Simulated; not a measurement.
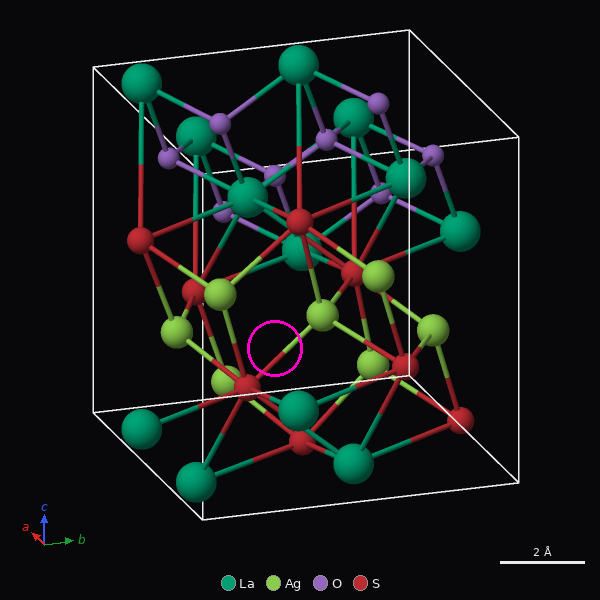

The figure gives a ball-and-stick picture of the atoms, viewed from a general direction. The lines enclose the supercell; boundary atoms appear with their images. The host is LaAgSO, in a cell of 32 sites, and the cell is neutral. A ring marks the defect's site.

Describe the defect.

A silver vacancy. Around the empty site lie four Ag and four S at about 2.6 Å.

The atoms were relaxed in the host's cell with DFT PBEsol, scalar-relativistic, plane waves, PAW.

The PBEsol relaxation behind this (31 atoms in its input) took 56 s of wall time on 8 threads of Intel Xeon 6975P-C (Granite Rapids), with a peak memory of 4 GiB. The machine was shared, and the program was a development build.
